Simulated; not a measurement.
Run report: VClO, single-point calculation (part 3 of 3)

The same run, continued: VClO (P1, 6 atoms in the cell); DFT, PBE, plane waves, PAW, Ueff = 3.31 eV on V d, spin-polarised; cutoff 420 eV, 5×5×3 k-mesh, cold smearing of 0.025 eV, collinear spins. The structure is a deliberately distorted cell.

**The program's output, continued**
```
SCF iter   1: F=—  HF=-9125.917108 eV  |F-HF|=—  |Δ(HF+E_count)|=         —  Δρ=1.28e-5 (↑1.28e-5 ↓1.24e-5)  dr2=1.11e-7  dr2_m=1.11e-7  M=3.999 μB ∫|m|=4.028 μB  ethr=2.15e-10  ⟨swp⟩=1.0  Hψ=12091  notcnv=0
spin=Collinear: Resta preconditioning applied to the charge; magnetization (m = ρ↑ − ρ↓) channel mixes plain (no charge-response kernel on spin).
SCF iter   2: F=—  HF=-9125.917110 eV  |F-HF|=—  |Δ(HF+E_count)|=   2.02e-6  Δρ=4.61e-5 (↑4.61e-5 ↓4.23e-5)  dr2=1.03e-5  dr2_m=1.29e-7  M=3.999 μB ∫|m|=4.028 μB  ethr=1.92e-6  ⟨swp⟩=1.0  Hψ=8898  notcnv=0
SCF iter   3: F=—  HF=-9125.917108 eV  |F-HF|=—  |Δ(HF+E_count)|=   1.47e-6  Δρ=8.65e-6 (↑8.65e-6 ↓8.56e-6)  dr2=5.26e-7  dr2_m=1.42e-8  M=3.999 μB ∫|m|=4.028 μB  ethr=2.24e-8  ⟨swp⟩=1.0  Hψ=5624  notcnv=0
SCF iter   4: F=-9125.917109 eV  HF=-9125.917109 eV  |F-HF|=1.70e-8  |Δ(HF+E_count)|=   2.80e-7  Δρ=2.31e-6 (↑2.31e-6 ↓1.97e-6)  dr2=1.99e-8  dr2_m=4.33e-10  M=3.999 μB ∫|m|=4.028 μB  ethr=1.92e-10  ⟨swp⟩=1.0  Hψ=6367  notcnv=0
an SCF along what the orbitals of the run's state read of its open shells (or to have them read: on a GPU, or by another smearing), with the run's symmetry operations kept, reached no lower state that the run goes on to. This is no proof of a minimum
this state was not tested for a lower state beside it, because cold or Methfessel-Paxton smearing, or corrected tetrahedra, fill the levels in a way that the test cannot read (fill_not_monotonic; see scf.lower_state_search)
SCF converged after 33 iterations
Magnetization: 4.0000 μB (28.0000 up, 24.0000 down)
Absolute magnetization: 4.0151 μB (∫|ρ↑−ρ↓|, with the PAW one-centre terms)
Spin contamination: 0.0100 ħ² per cell (⟨S²⟩ above its minimum at these occupations)
Per-site moments (μB) at R_I (Å): [(1.3705113045091646, 0.7991084863328398), (1.353288020332559, 0.7967824879735885), (0.05552476612310664, 0.9734171649821463), (0.05250136320784025, 1.0237038283744049), (0.11137635451871132, 0.7967824879735885), (0.10760408544769565, 0.7991084863328398)]
Free energy (F): -9125.917032 eV
Harris-Foulkes:  -9125.917032 eV  (|F-HF|=4.24e-9)
Internal energy: -9125.917032 eV  (E = F + TS)
E sigma→0 (E₀):  -9125.917032 eV
Fermi energy:    7.025316 eV
Step filling:    the computed levels leave a gap of 1.2697 eV = 50.8 smearing widths at the electron count; against every level under it full and every level over it empty, smearing changes F+E_penalty+E_count by +7.66e-287 meV and its σ→0 estimate by -1.06e-281 meV
--- Per-component energies (eV) ---
  E_band       = -602.286739
  E_kinetic    = 1337.312806
  E_local      = -6102.400934  (includes V_loc(G=0)·N_el)
  E_nonlocal   = 64.709076
  E_hartree    = 2660.749096
  E_xc         = -619.335938
  E_vxc        = -758.370586  (∫ρ·V_xc dr)
  E_hubbard    = -2.617193  (on-site DFT+U / exact-exchange correction)
  E_vhub       = -5.234411  (the Hubbard potential's part of the band-sum identity)
  E_paw        = -3860.785004  (= ΣΔE_a)
  E_vpaw       = -459.803722  (= ΣTr[D̂ρ^β])
  E_aug_tail   = 0.005674  (compensation charges beyond the density's cutoff)
  E_ewald      = -2603.554614
  E_smearing   = 0.000000  (= −TS)
  E_closure    = 0.000000  (closes the sum)
  Σ components = -9125.917032   (vs F -9125.917032, Δ=0.00e0)
DFT+U double counting: amf (around mean field; hamiltonian.hubbard.double_counting)
--- Forces (eV/Å), atoms counted from 1 ---
  atom   1  V     -0.17453777    -0.78544094    -0.79584462
  atom   2  V      0.72536003    -0.60481358    -1.61948154
  atom   3  Cl     0.14916736    -0.23930166    -0.18851902
  atom   4  Cl    -0.23978221    -0.00190670     1.31301291
  atom   5  O      1.67651419    -0.69701947     0.85995628
  atom   6  O     -2.13671379     2.32843533     0.43053519
  max |Σ_I F_I| component: 3.41e-4 eV/Å
--- Stress (GPa, compression-positive) ---
        1.952677      -1.543582      -2.665889
       -1.543617      -0.075150       0.886124
       -2.665940       0.886114      -3.121525
  P = ⅓ Tr σ = -0.4147 GPa (-4.147 kbar)
--- Band table (eV; the first three rows and the last of 76) ---
  k-point 0 ↑: bands = ["-58.7298", "-58.4423", "-32.6744", "-32.6426", "-32.3892", "-32.3556", "-32.3491", "-32.0733", "-12.6814", "-11.3621", "-8.8851", "-8.0177", "0.5560", "0.7983", "1.4335", "2.0844", "2.8233", "3.0591", "3.3200", "3.7700", "3.9864", "4.1148", "4.5559", "4.6147", "4.8352", "5.2198", "5.4229", "5.5305", "8.7877", "9.0673", "9.2391", "9.5812", "9.6712", "10.2651", "11.4829"]
  k-point 1 ↑: bands = ["-58.7298", "-58.4422", "-32.6744", "-32.6426", "-32.3892", "-32.3555", "-32.3491", "-32.0733", "-12.6808", "-11.3622", "-8.8966", "-8.0027", "0.4373", "0.7995", "1.4832", "2.2329", "2.9983", "3.1186", "3.3886", "3.5335", "3.7727", "4.0893", "4.5824", "4.6335", "4.8166", "5.2199", "5.4003", "5.5376", "8.7468", "9.1083", "9.2110", "9.5862", "9.7525", "10.3156", "12.0493"]
  k-point 2 ↑: bands = ["-58.7279", "-58.4405", "-32.6711", "-32.6389", "-32.4093", "-32.3574", "-32.3489", "-32.0913", "-12.5324", "-11.4263", "-8.7511", "-7.8935", "0.6066", "0.8949", "1.5633", "1.9272", "2.4089", "2.8283", "3.0710", "3.4076", "3.7386", "3.8730", "4.0884", "4.5736", "5.1969", "5.3247", "5.5372", "5.9437", "8.7095", "8.9856", "9.1058", "9.4550", "9.7460", "10.2157", "12.3792"]
  k-point 37 ↓: bands = ["-57.0146", "-56.7512", "-31.3116", "-31.0907", "-30.9942", "-30.9431", "-30.2835", "-29.9005", "-11.8297", "-11.2182", "-8.5691", "-7.7489", "0.5977", "1.2197", "1.6088", "1.9465", "2.3706", "2.6420", "3.0777", "3.3781", "3.6928", "3.9392", "4.1375", "4.4392", "7.8521", "8.3515", "8.6868", "8.8376", "9.0520", "9.3917", "9.6642", "9.8746", "10.3582", "10.8683", "14.2950"]
Occupation matrices written to [file]
```

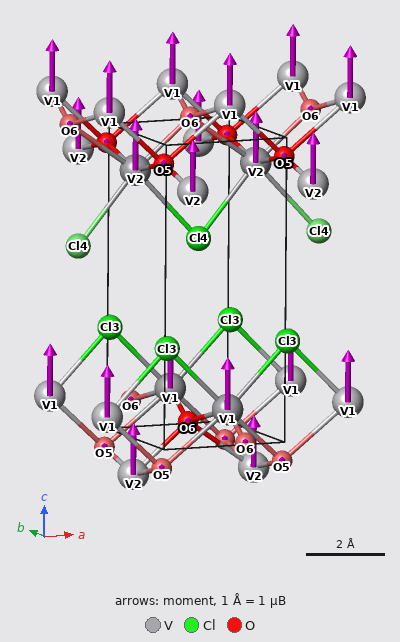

**Figure 1.** Magnetic moments of the sites as pink arrows (ball-and-stick view of the cell of the calculation, set on other vectors, seen slightly off an axis; neighbours outside the cell are drawn fainter; atoms are numbered from 1 in the order of the input); small moments hardly show. The run is collinear, so the axis drawn is arbitrary. Site moments: V1 (1.37 μB); V2 (1.35 μB); O5, O6 (0.11 μB); Cl3 (0.06 μB); Cl4 (0.05 μB). They are counted near the atoms and needn't add up to the moment of the cell.

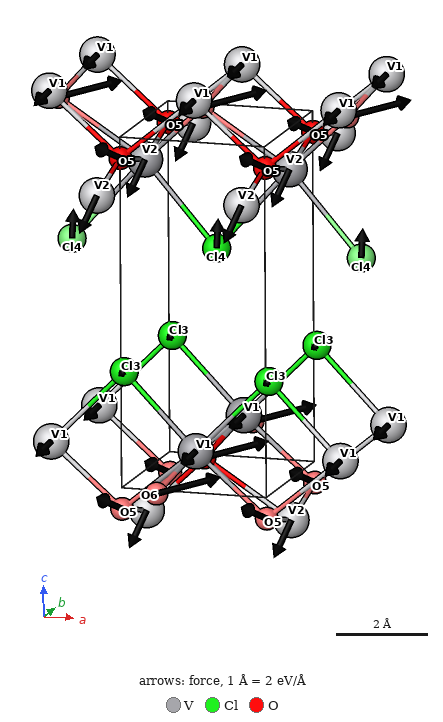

**Figure 2.** Forces on the atoms as black arrows (ball-and-stick view of the cell of the calculation, set on other vectors, seen slightly off an axis; neighbours outside the cell are drawn fainter; atoms are numbered from 1 in the order of the input). The largest act on O6 (3.19 eV/Å); O5 (2.01 eV/Å); V2 (1.87 eV/Å); Cl4 (1.33 eV/Å), among others. The geometry is not a stationary point of this energy.

The run was set up as follows.

**Input file**
```yaml
crystal:
  lattice:
    - [3.787469, 0.033007, 0.034307]
    - [0.028816, 3.331013, -0.000131]
    - [0.071791, -0.000313, 7.940958]
  atoms:
    - { symbol: V, position: [0.011376, 0.518608, 0.119784] }
    - { symbol: V, position: [0.470766, 0.996668, 0.881659] }
    - { symbol: Cl, position: [0.995583, 0.021264, 0.331267] }
    - { symbol: Cl, position: [0.515075, 0.504552, 0.647283] }
    - { symbol: O, position: [0.972074, 0.993749, 0.936871] }
    - { symbol: O, position: [0.533357, 0.419339, 0.049899] }
kpoints:
  mp_grid: { grid: [5, 5, 3], shift: [0.0, 0.0, 0.5] }
magnetization:
  spin_polarized: true
scf:
  occupations: { method: cold, width: 0.025 }
hamiltonian:
  pseudopotentials: { kind: paw }
  xc: pbe
  hubbard:
    projectors: all-electron-ortho-atomic
    sites: [{ species: V, l: d, u_eff: 3.31 }]
    double_counting: amf
basis:
  ecutwfc: 420
output:
  forces: true
  stress: true
  eigenvalues: true
```

Run as:
```bash
dft run input.yaml --threads 1 --pin off --max-ram 2560MiB --backend cpu --events-out ev --progress --plain --runs-dir out
```

**Summary**

| quantity | value |
| --- | --- |
| outcome | converged |
| space group (tolerance 0.01 Å) | P1 (1) |
| electrons treated | 52 |
| free energy | −9125.9170 eV |
| Fermi energy | 7.025 eV |
| gap on the k-point mesh | 1.27 eV |
| net moment of the cell | 4.00 μB |
| integrated absolute moment | 4.02 μB |
| pressure | −0.41 GPa |
| largest force (length of the vector) | 3.189 eV/Å |
| hardware | 1 thread of Arm Neoverse V2, 24 GiB of memory available, shared host |
| wall time | 2.4 min |
| peak memory | 0.89 GiB |

Settings noted for this run: scf.occupations.method set to cold (from fermi_dirac); scf.occupations.width set to 0.025 (from 0.1491). The program warns: spin is on but no starting moments are given; no lower state was ruled out.
